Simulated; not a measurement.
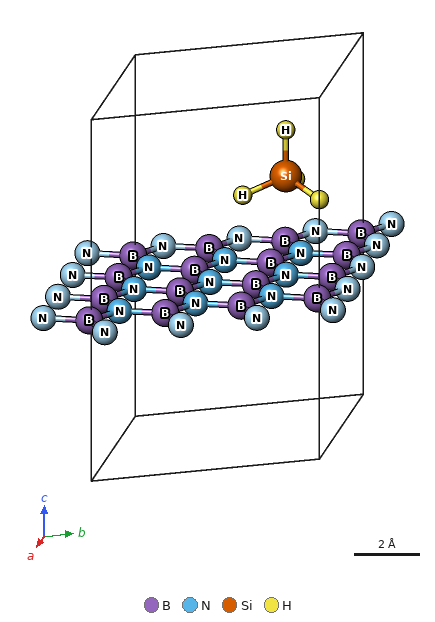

Fig. 1: The structure as given in the input (ball-and-stick view of the cell of the calculation, with the vacuum cut short, seen slightly off an axis; neighbours outside the cell are drawn fainter).

## SiB9H4N9: nudged elastic band

- system: SiB9H4N9 (slab, 23 atoms in the cell)
- method: DFT LDA, scalar-relativistic, plane waves, PAW, PAW set soft_1

One setting was made poor on purpose. It belongs to a series of runs on one base structure; here: an input spoilt on purpose.

### Input file
```yaml
crystal:
  lattice:
    - [7.53, 0.0, 0.0]
    - [-3.765, 6.521171, 0.0]
    - [0.0, 0.0, 12.0]
  atoms:
    - { symbol: B, position: [-0.02640817, -0.01427227, 0.07507163] }
    - { symbol: "N", position: [0.19581313, 0.0968064, 0.07528297] }
    - { symbol: B, position: [-0.02639606, 0.31906364, 0.07505799] }
    - { symbol: "N", position: [0.19587781, 0.43019782, 0.0750785] }
    - { symbol: B, position: [-0.02646287, 0.65232797, 0.07502892] }
    - { symbol: "N", position: [0.19571628, 0.76345567, 0.07451379] }
    - { symbol: B, position: [0.30688708, -0.01434001, 0.07505963] }
    - { symbol: "N", position: [0.52914732, 0.09671637, 0.07510593] }
    - { symbol: B, position: [0.30696461, 0.31901999, 0.0750248] }
    - { symbol: "N", position: [0.52917265, 0.43003972, 0.07443054] }
    - { symbol: B, position: [0.30668039, 0.65228051, 0.07463343] }
    - { symbol: "N", position: [0.52914625, 0.76343526, 0.07426715] }
    - { symbol: B, position: [0.64041682, -0.01409473, 0.07462683] }
    - { symbol: "N", position: [0.86254382, 0.09688875, 0.07455551] }
    - { symbol: B, position: [0.64029199, 0.31899077, 0.07503887] }
    - { symbol: "N", position: [0.86248389, 0.4301341, 0.07517043] }
    - { symbol: B, position: [0.64033416, 0.65217768, 0.07456631] }
    - { symbol: "N", position: [0.86241447, 0.76346823, 0.07506591] }
    - { symbol: Si, position: [0.52958951, 0.76216122, 0.34032976] }
    - { symbol: H, position: [0.52237281, 0.57163629, 0.29865049] }
    - { symbol: H, position: [0.72013138, 0.94603471, 0.29902779] }
    - { symbol: H, position: [0.34569461, 0.76934709, 0.29968473] }
    - { symbol: H, position: [0.53021972, 0.76166561, 0.4648508] }
basis:
  ecutwfc: 420.0
kpoints:
  mp_grid: { grid: [2, 2, 1] }
hamiltonian:
  xc: lda
  pseudopotentials: { kind: paw, paw: { folder: soft_1 } }
scf:
  occupations: { method: gaussian, width: 0.05 }
  lower_state_search: "off"
  max_iter: 58
neb:
  images: 5
  f_tol: 0.03
  initial_path: idpp
  max_iterations: 8
  final_atoms:
    - { symbol: B, position: [-0.02004554, -0.00389227, 0.07728701] }
    - { symbol: "N", position: [0.19727978, 0.1027291, 0.08119477] }
    - { symbol: B, position: [-0.02084704, 0.33148644, 0.07763372] }
    - { symbol: "N", position: [0.19827525, 0.44180498, 0.08702467] }
    - { symbol: B, position: [-0.02311461, 0.66196395, 0.07071647] }
    - { symbol: "N", position: [0.19930497, 0.77311894, 0.07243861] }
    - { symbol: B, position: [0.30796794, -0.00389574, 0.07727292] }
    - { symbol: "N", position: [0.53298438, 0.1075974, 0.08002145] }
    - { symbol: B, position: [0.30833682, 0.32487545, 0.12200309] }
    - { symbol: "N", position: [0.53536731, 0.44180754, 0.08707095] }
    - { symbol: B, position: [0.30126341, 0.6565437, 0.0848154] }
    - { symbol: "N", position: [0.53359989, 0.77537483, 0.10944332] }
    - { symbol: B, position: [0.6482483, 0.00466873, 0.08479446] }
    - { symbol: "N", position: [0.86643995, 0.10760109, 0.08002904] }
    - { symbol: B, position: [0.64414305, 0.33147706, 0.07764401] }
    - { symbol: "N", position: [0.8662228, 0.44063418, 0.07172899] }
    - { symbol: B, position: [0.64710815, 0.65655164, 0.08484117] }
    - { symbol: "N", position: [0.86563904, 0.77312493, 0.07247367] }
    - { symbol: Si, position: [0.53610327, 0.78053757, 0.26402873] }
    - { symbol: H, position: [0.30372813, 0.31578566, 0.2259299] }
    - { symbol: H, position: [0.75744592, 0.8955898, 0.29482859] }
    - { symbol: H, position: [0.42991009, 0.89572525, 0.29473759] }
  order_check: true
```

Run as:
```bash
dft run input.yaml --threads 1 --pin off --max-ram 3072MiB --backend cpu --events-out ev --progress --plain --runs-dir out
```

### The program's output
```
Error: invalid value for `neb.final_atoms`: lists 22 atoms but crystal.atoms has 23 — the final endpoint must contain the same atoms in the same order
```

### Outcome

```csv
quantity,value
outcome,refused by the program
hardware,"1 thread of AMD EPYC (Zen 3), 64 GiB of memory available, shared host"
```

The program refused the input: “invalid value for `neb.final_atoms`: lists 22 atoms but crystal.atoms has 23 — the final endpoint must contain the same atoms in the same order” A deliberately poor setting: bad input.

The LDA path search behind this (23 atoms in its input) lasted 0.04 s of wall time on one thread of AMD EPYC 7R43 (Zen 3). The machine was shared, and the program was a development build.
